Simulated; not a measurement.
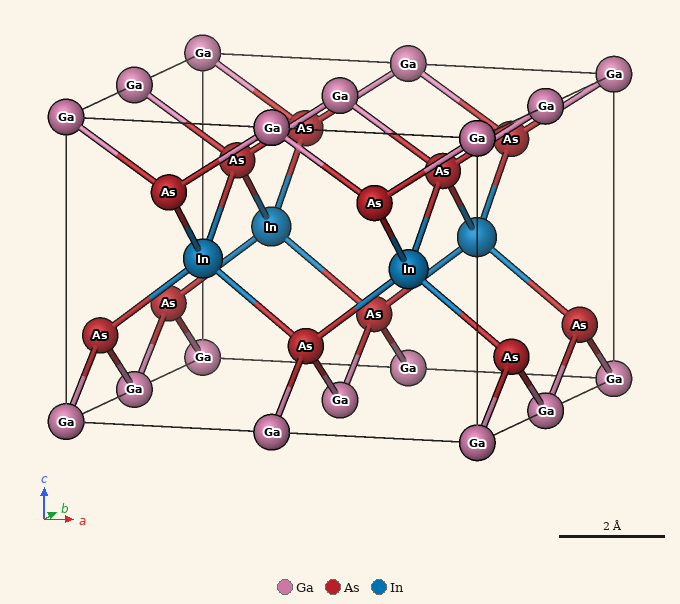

*The starting structure (ball-and-stick view of the cell of the calculation, seen slightly off an axis). An atom can appear more than once, as a periodic image.*

Near neighbours in the periodic cell (some may lie outside the picture): Ga has 4 As at 2.48 Å; As has 2 Ga at 2.48 Å and 2 In at 2.62 Å; In has 4 As at 2.62 Å.

## InGaAs2: molecular dynamics (part 1 of 3)

The run: molecular dynamics of InGaAs2 (P-4m2, 16 atoms in the cell). Method and program: DFT, PBEsol, plane waves, PAW, no spin polarisation.

The structure was built on a prototype by a generator; it need not be a known phase. The geometry comes from this level: r2SCAN. It belongs to a series of runs on one base structure; here: npt_langevin at 1700 K.

Log:
```
Warning: md: disabling space-group detection — thermal motion breaks the input geometry's symmetry, so no spatial operation reduces the k-mesh or symmetrises the density; time reversal is kept, so that k and −k are solved as one point where they differ and the mesh holds both, and exact exchange and, on two spinor components, a DFT+U term hold to it where the run has them: on two components no moment then forms, and a state that bears one, which a typed moment (crystal.atoms[].spin; refused beside efield: under a hybrid functional) reaches, can lie lower, under hf by electronvolts; crystal.symmetry.detect: false (a key that needs symmetry detection or time reversal refuses this as the deck is read) with time_reversal: false beside it drops time reversal too
band count auto-derived: 138 (N_el = 224.0; filled up to band 112; 135 by the electrons, moments and atoms)
Engine: dft, aarch64-unknown-linux-gnu
Pseudopotentials: kind: paw
Pseudopotential: Ga, paw, valence charge 13, recommended cutoff 420 eV (normal), Ga.paw
Pseudopotential: As, paw, valence charge 15, recommended cutoff 420 eV (normal), As.paw
Pseudopotential: In, paw, valence charge 13, recommended cutoff 420 eV (normal), In.paw
Functional definition: PBEsol
  exchange = pbesol_x
  correlation = pbesol_c
Crystal: 16 atoms, lattice volume = 408.557 Å³
Basis set: ecut = 420 eV (smoothed over ±3.0 %; plane waves to 437.0 eV, density to 1747.9 eV), 8453 PW (Γ), exchange–correlation on 120×120×90 points (8 copies of the dense FFT grid, shifted against one another)
Bands: 138, of which v1, the nominal top of the filled ones, is band 112 counted from 1 (111 counted from 0)
Symmetry: 1 space group operations
k-points: 8
Non-local potential: Ga, projectors of the file, l = 0: 2, l = 1: 2, l = 2: 3, l = 3: 1
Non-local potential: As, projectors of the file, l = 0: 2, l = 1: 2, l = 2: 3, l = 3: 1
Non-local potential: In, projectors of the file, l = 0: 2, l = 1: 2, l = 2: 2, l = 3: 2
PAW form: soft (Blöchl's): semilocal exchange-correlation on the pseudo side does not see the compensation charge
PAW frozen core: Ga, regenerated for the run's functional, and the local potential with it (the file was generated under x = pbe(κ = 0.804, μ = 0.2195149727645171), c = pbe(β = 0.06672455060314922))
PAW frozen core: As, regenerated for the run's functional, and the local potential with it (the file was generated under x = pbe(κ = 0.804, μ = 0.2195149727645171), c = pbe(β = 0.06672455060314922))
PAW frozen core: In, regenerated for the run's functional, and the local potential with it (the file was generated under x = pbe(κ = 0.804, μ = 0.2195149727645171), c = pbe(β = 0.06672455060314922))
PAW one-centre angular grid: Ga, 590 points (default); XC on 64 Gauss nodes
PAW one-centre angular grid: As, 590 points (default); XC on 64 Gauss nodes
PAW one-centre angular grid: In, 590 points (default); XC on 64 Gauss nodes
Initial density: superposition of atomic densities (neutral atoms: chi_scale 0, normalization atom), corrected by the library's trained network
Initial wavefunctions: pseudopotential atomic-orbital guess
Functional: x = pbesol(κ = 0.804, μ = 0.12345679012345678), c = pbesol(β = 0.046)
SCF iter   1: F=—  HF=-75582.045129 eV  |F-HF|=—  |Δ(HF+E_count)|=         —  Δρ=3.73e-3  dr2=8.31e-2  ethr=1.77e-3  ⟨swp⟩=7.1  Hψ=4397  notcnv=0  defer=8
preconditioner: auto → LDOS  [insulator: Δε(μ)=0.494 eV  Ē_g=14.313 eV  σ=0.146 eV  W_gap=0.62  n_scr=104 (ndim 8)  ℏωp=22.0 eV  f_vac=0.097  D(μ)=1.78/eV (n_scr^D=4)  ε∞_Penn≈3.4  β→1.0]
SCF iter   2: F=—  HF=-75582.026257 eV  |F-HF|=—  |Δ(HF+E_count)|=   1.89e-2  Δρ=2.31e-3  dr2=3.27e-2  ethr=3.71e-5  ⟨swp⟩=2.0  Hψ=2314  notcnv=0  defer=32
SCF iter   3: F=—  HF=-75582.011976 eV  |F-HF|=—  |Δ(HF+E_count)|=   1.43e-2  Δρ=2.98e-4  dr2=5.80e-4  ethr=1.46e-5  ⟨swp⟩=2.0  Hψ=1965  notcnv=0  defer=32
SCF iter   4: F=—  HF=-75582.011558 eV  |F-HF|=—  |Δ(HF+E_count)|=   4.18e-4  Δρ=9.79e-5  dr2=3.29e-5  ethr=2.59e-7  ⟨swp⟩=2.0  Hψ=1965  notcnv=0  defer=32
SCF iter   5: F=—  HF=-75582.011537 eV  |F-HF|=—  |Δ(HF+E_count)|=   2.09e-5  Δρ=2.43e-5  dr2=4.58e-6  ethr=1.47e-8  ⟨swp⟩=2.0  Hψ=1651  notcnv=0  defer=32
SCF iter   6: F=—  HF=-75582.011466 eV  |F-HF|=—  |Δ(HF+E_count)|=   7.13e-5  Δρ=5.90e-6  dr2=1.27e-7  ethr=2.04e-9  ⟨swp⟩=2.0  Hψ=1969  notcnv=0  defer=32
SCF iter   7: F=-75582.011466 eV  HF=-75582.011466 eV  |F-HF|=4.05e-9  |Δ(HF+E_count)|=   1.05e-7  Δρ=1.69e-6  dr2=1.50e-8  ethr=7.14e-12  ⟨swp⟩=4.9  Hψ=3925  notcnv=0
SCF 1 converged in 7 iterations: F = -75582.011466 eV  dr2 = 1.50e-8
  greatest PAW one-centre occupation: 0.999 electrons in one spin orbital (limit 2), on the As atom at site 5 (counted from 0), in its partial waves of l = 2
md step     0: t =     0.00 fs  T =  1593.8 K  F+E_penalty+E_count = -75582.01146609 eV  E_kin = 3.296130 eV  conserved = -75579.59615459 eV  P_inst = 0.8366 GPa  V = 408.5571 Å³  selection 1  (7 SCF iters)
Crystal: 16 atoms, lattice volume = 408.537 Å³
Initial density: handed on by an earlier stage of this run
Initial wavefunctions: those handed on with the density
iter 1 solved again at ethr=3.46e-7 eV; its pass at ethr=3.10e-3 eV (dr2=7.76e-4 eV) is discarded
SCF iter   1: F=—  HF=-75582.007208 eV  |F-HF|=—  |Δ(HF+E_count)|=         —  Δρ=6.17e-4  dr2=7.75e-4  ethr=3.46e-7  ⟨swp⟩=2.5  Hψ=5669  notcnv=0
preconditioner: auto → LDOS  [insulator: Δε(μ)=0.509 eV  Ē_g=14.335 eV  σ=0.146 eV  W_gap=0.62  n_scr=104 (ndim 8)  ℏωp=22.0 eV  f_vac=0.084  D(μ)=1.72/eV (n_scr^D=4)  ε∞_Penn≈3.4  β→1.0]
SCF iter   2: F=—  HF=-75582.007174 eV  |F-HF|=—  |Δ(HF+E_count)|=   3.36e-5  Δρ=2.36e-4  dr2=4.51e-4  ethr=3.46e-7  ⟨swp⟩=2.0  Hψ=1924  notcnv=0
SCF iter   3: F=—  HF=-75582.007058 eV  |F-HF|=—  |Δ(HF+E_count)|=   1.17e-4  Δρ=7.41e-5  dr2=8.46e-5  ethr=2.01e-7  ⟨swp⟩=2.0  Hψ=1689  notcnv=0
SCF iter   4: F=—  HF=-75582.007041 eV  |F-HF|=—  |Δ(HF+E_count)|=   1.69e-5  Δρ=1.87e-5  dr2=2.17e-6  ethr=3.78e-8  ⟨swp⟩=2.0  Hψ=1515  notcnv=0
SCF iter   5: F=—  HF=-75582.006962 eV  |F-HF|=—  |Δ(HF+E_count)|=   7.92e-5  Δρ=4.64e-6  dr2=1.32e-7  ethr=9.67e-10  ⟨swp⟩=2.0  Hψ=1919  notcnv=0
SCF iter   6: F=-75582.006962 eV  HF=-75582.006962 eV  |F-HF|=2.62e-9  |Δ(HF+E_count)|=   8.16e-9  Δρ=1.49e-6  dr2=8.25e-9  ethr=7.14e-12  ⟨swp⟩=5.0  Hψ=3968  notcnv=0
SCF 2 converged in 6 iterations: F = -75582.006962 eV  dr2 = 8.25e-9
  greatest PAW one-centre occupation: 0.999 electrons in one spin orbital (limit 2), on the As atom at site 7 (counted from 0), in its partial waves of l = 2
md step     1: t =     1.00 fs  T =  1588.1 K  F+E_penalty+E_count = -75582.00696162 eV  E_kin = 3.284497 eV  conserved = -75579.59614131 eV  P_inst = 0.8419 GPa  V = 408.5375 Å³  selection 1  (6 SCF iters)
[... from here on the SCF iterations and repeated set-up lines of each step are left out, up to the last step ...]
SCF 3 converged in 6 iterations: F = -75581.993927 eV  dr2 = 7.88e-9
md step     2: t =     2.00 fs  T =  1551.2 K  F+E_penalty+E_count = -75581.99392707 eV  E_kin = 3.208216 eV  conserved = -75579.59612095 eV  P_inst = 0.8410 GPa  V = 408.4887 Å³  selection 1  (6 SCF iters)
SCF 4 converged in 6 iterations: F = -75581.972808 eV  dr2 = 7.32e-9
md step     3: t =     3.00 fs  T =  1440.0 K  F+E_penalty+E_count = -75581.97280785 eV  E_kin = 2.978074 eV  conserved = -75579.59607416 eV  P_inst = 0.8059 GPa  V = 408.4472 Å³  selection 1  (6 SCF iters)
SCF 5 converged in 6 iterations: F = -75581.943782 eV  dr2 = 7.15e-9
md step     4: t =     4.00 fs  T =  1490.4 K  F+E_penalty+E_count = -75581.94378219 eV  E_kin = 3.082409 eV  conserved = -75579.59610772 eV  P_inst = 0.8683 GPa  V = 408.3858 Å³  selection 1  (6 SCF iters)
SCF 6 converged in 5 iterations: F = -75581.906752 eV  dr2 = 7.60e-10
md step     5: t =     5.00 fs  T =  1480.1 K  F+E_penalty+E_count = -75581.90675171 eV  E_kin = 3.061011 eV  conserved = -75579.59608949 eV  P_inst = 0.9143 GPa  V = 408.2608 Å³  selection 1  (5 SCF iters)
SCF 7 converged in 5 iterations: F = -75581.863213 eV  dr2 = 1.96e-9
md step     6: t =     6.00 fs  T =  1408.9 K  F+E_penalty+E_count = -75581.86321283 eV  E_kin = 2.913763 eV  conserved = -75579.59599555 eV  P_inst = 0.9325 GPa  V = 408.1345 Å³  selection 1  (5 SCF iters)
SCF 8 converged in 4 iterations: F = -75581.814391 eV  dr2 = 1.43e-8
md step     7: t =     7.00 fs  T =  1317.1 K  F+E_penalty+E_count = -75581.81439069 eV  E_kin = 2.723893 eV  conserved = -75579.59597090 eV  P_inst = 0.9494 GPa  V = 407.9675 Å³  selection 1  (4 SCF iters)
SCF 9 converged in 5 iterations: F = -75581.760680 eV  dr2 = 1.24e-9
md step     8: t =     8.00 fs  T =  1264.5 K  F+E_penalty+E_count = -75581.76067980 eV  E_kin = 2.615121 eV  conserved = -75579.59593922 eV  P_inst = 0.9971 GPa  V = 407.7589 Å³  selection 1  (5 SCF iters)
SCF 10 converged in 5 iterations: F = -75581.702829 eV  dr2 = 1.50e-9
md step     9: t =     9.00 fs  T =  1221.4 K  F+E_penalty+E_count = -75581.70282904 eV  E_kin = 2.525960 eV  conserved = -75579.59587196 eV  P_inst = 1.0428 GPa  V = 407.6216 Å³  selection 1  (5 SCF iters)
SCF 11 converged in 6 iterations: F = -75581.640753 eV  dr2 = 6.24e-9
md step    10: t =    10.00 fs  T =  1191.4 K  F+E_penalty+E_count = -75581.64075313 eV  E_kin = 2.463985 eV  conserved = -75579.59585018 eV  P_inst = 1.0933 GPa  V = 407.5248 Å³  selection 1  (6 SCF iters)
SCF 12 converged in 5 iterations: F = -75581.574266 eV  dr2 = 1.45e-9
md step    11: t =    11.00 fs  T =  1150.8 K  F+E_penalty+E_count = -75581.57426619 eV  E_kin = 2.380092 eV  conserved = -75579.59585675 eV  P_inst = 1.1328 GPa  V = 407.4867 Å³  selection 1  (5 SCF iters)
SCF 13 converged in 5 iterations: F = -75581.504103 eV  dr2 = 9.43e-10
md step    12: t =    12.00 fs  T =  1101.7 K  F+E_penalty+E_count = -75581.50410336 eV  E_kin = 2.278516 eV  conserved = -75579.59580792 eV  P_inst = 1.1558 GPa  V = 407.5450 Å³  selection 1  (5 SCF iters)
SCF 14 converged in 4 iterations: F = -75581.431211 eV  dr2 = 1.47e-8
md step    13: t =    13.00 fs  T =  1104.0 K  F+E_penalty+E_count = -75581.43121070 eV  E_kin = 2.283299 eV  conserved = -75579.59577253 eV  P_inst = 1.1965 GPa  V = 407.6823 Å³  selection 1  (4 SCF iters)
SCF 15 converged in 5 iterations: F = -75581.355997 eV  dr2 = 8.87e-10
md step    14: t =    14.00 fs  T =  1044.4 K  F+E_penalty+E_count = -75581.35599728 eV  E_kin = 2.160036 eV  conserved = -75579.59575931 eV  P_inst = 1.2031 GPa  V = 407.8306 Å³  selection 1  (5 SCF iters)
SCF 16 converged in 5 iterations: F = -75581.279219 eV  dr2 = 1.03e-9
md step    15: t =    15.00 fs  T =  1003.1 K  F+E_penalty+E_count = -75581.27921855 eV  E_kin = 2.074493 eV  conserved = -75579.59567885 eV  P_inst = 1.2179 GPa  V = 407.9900 Å³  selection 1  (5 SCF iters)
SCF 17 converged in 5 iterations: F = -75581.202021 eV  dr2 = 8.19e-10
md step    16: t =    16.00 fs  T =   938.1 K  F+E_penalty+E_count = -75581.20202134 eV  E_kin = 1.940166 eV  conserved = -75579.59564461 eV  P_inst = 1.2015 GPa  V = 408.2738 Å³  selection 1  (5 SCF iters)
SCF 18 converged in 5 iterations: F = -75581.124677 eV  dr2 = 9.46e-10
md step    17: t =    17.00 fs  T =   911.2 K  F+E_penalty+E_count = -75581.12467723 eV  E_kin = 1.884508 eV  conserved = -75579.59558806 eV  P_inst = 1.1958 GPa  V = 408.6260 Å³  selection 1  (5 SCF iters)
SCF 19 converged in 5 iterations: F = -75581.048281 eV  dr2 = 1.79e-9
md step    18: t =    18.00 fs  T =   885.2 K  F+E_penalty+E_count = -75581.04828084 eV  E_kin = 1.830747 eV  conserved = -75579.59552574 eV  P_inst = 1.1839 GPa  V = 409.0121 Å³  selection 1  (5 SCF iters)
SCF 20 converged in 4 iterations: F = -75580.973703 eV  dr2 = 1.40e-8
md step    19: t =    19.00 fs  T =   884.6 K  F+E_penalty+E_count = -75580.97370313 eV  E_kin = 1.829413 eV  conserved = -75579.59550692 eV  P_inst = 1.1725 GPa  V = 409.4748 Å³  selection 1  (4 SCF iters)
SCF 21 converged in 6 iterations: F = -75580.898132 eV  dr2 = 6.88e-9
md step    20: t =    20.00 fs  T =   822.4 K  F+E_penalty+E_count = -75580.89813229 eV  E_kin = 1.700860 eV  conserved = -75579.59551510 eV  P_inst = 1.1152 GPa  V = 410.0348 Å³  selection 1  (6 SCF iters)
SCF 22 converged in 4 iterations: F = -75580.821827 eV  dr2 = 9.89e-9
md step    21: t =    21.00 fs  T =   834.5 K  F+E_penalty+E_count = -75580.82182724 eV  E_kin = 1.725933 eV  conserved = -75579.59549540 eV  P_inst = 1.0900 GPa  V = 410.6596 Å³  selection 1  (4 SCF iters)
SCF 23 converged in 4 iterations: F = -75580.747764 eV  dr2 = 1.35e-8
md step    22: t =    22.00 fs  T =   742.9 K  F+E_penalty+E_count = -75580.74776380 eV  E_kin = 1.536415 eV  conserved = -75579.59546032 eV  P_inst = 1.0070 GPa  V = 411.2861 Å³  selection 1  (4 SCF iters)
SCF 24 converged in 4 iterations: F = -75580.675731 eV  dr2 = 1.25e-8
md step    23: t =    23.00 fs  T =   719.9 K  F+E_penalty+E_count = -75580.67573102 eV  E_kin = 1.488912 eV  conserved = -75579.59542069 eV  P_inst = 0.9664 GPa  V = 411.8641 Å³  selection 1  (4 SCF iters)
SCF 25 converged in 4 iterations: F = -75580.606476 eV  dr2 = 1.43e-8
md step    24: t =    24.00 fs  T =   665.1 K  F+E_penalty+E_count = -75580.60647645 eV  E_kin = 1.375560 eV  conserved = -75579.59539961 eV  P_inst = 0.9180 GPa  V = 412.3638 Å³  selection 1  (4 SCF iters)
SCF 26 converged in 5 iterations: F = -75580.539956 eV  dr2 = 1.16e-9
md step    25: t =    25.00 fs  T =   700.9 K  F+E_penalty+E_count = -75580.53995609 eV  E_kin = 1.449538 eV  conserved = -75579.59535646 eV  P_inst = 0.9310 GPa  V = 412.7500 Å³  selection 1  (5 SCF iters)
SCF 27 converged in 4 iterations: F = -75580.473420 eV  dr2 = 1.27e-8
md step    26: t =    26.00 fs  T =   707.9 K  F+E_penalty+E_count = -75580.47342035 eV  E_kin = 1.464090 eV  conserved = -75579.59536606 eV  P_inst = 0.9358 GPa  V = 413.0781 Å³  selection 1  (4 SCF iters)
SCF 28 converged in 4 iterations: F = -75580.406462 eV  dr2 = 9.77e-9
md step    27: t =    27.00 fs  T =   655.6 K  F+E_penalty+E_count = -75580.40646174 eV  E_kin = 1.355818 eV  conserved = -75579.59534766 eV  P_inst = 0.9060 GPa  V = 413.4280 Å³  selection 1  (4 SCF iters)
SCF 29 converged in 4 iterations: F = -75580.339223 eV  dr2 = 9.71e-9
md step    28: t =    28.00 fs  T =   724.8 K  F+E_penalty+E_count = -75580.33922255 eV  E_kin = 1.499022 eV  conserved = -75579.59536655 eV  P_inst = 0.9488 GPa  V = 413.7150 Å³  selection 1  (4 SCF iters)
SCF 30 converged in 5 iterations: F = -75580.277195 eV  dr2 = 9.39e-10
md step    29: t =    29.00 fs  T =   614.4 K  F+E_penalty+E_count = -75580.27719535 eV  E_kin = 1.270586 eV  conserved = -75579.59531515 eV  P_inst = 0.9006 GPa  V = 413.9254 Å³  selection 1  (5 SCF iters)
SCF 31 converged in 6 iterations: F = -75580.219611 eV  dr2 = 2.49e-9
```

The PBEsol dynamics run behind this (16 atoms in its input) took 5.3 min (wall time) on 4 threads of Arm Neoverse V1, with a peak memory of 1.9 GiB. The command was `dft run input.yaml --threads 4 --pin off --max-ram 3686MiB --backend cpu --events-out ev --progress --plain --runs-dir out`. The host was shared, and the program was a development build.
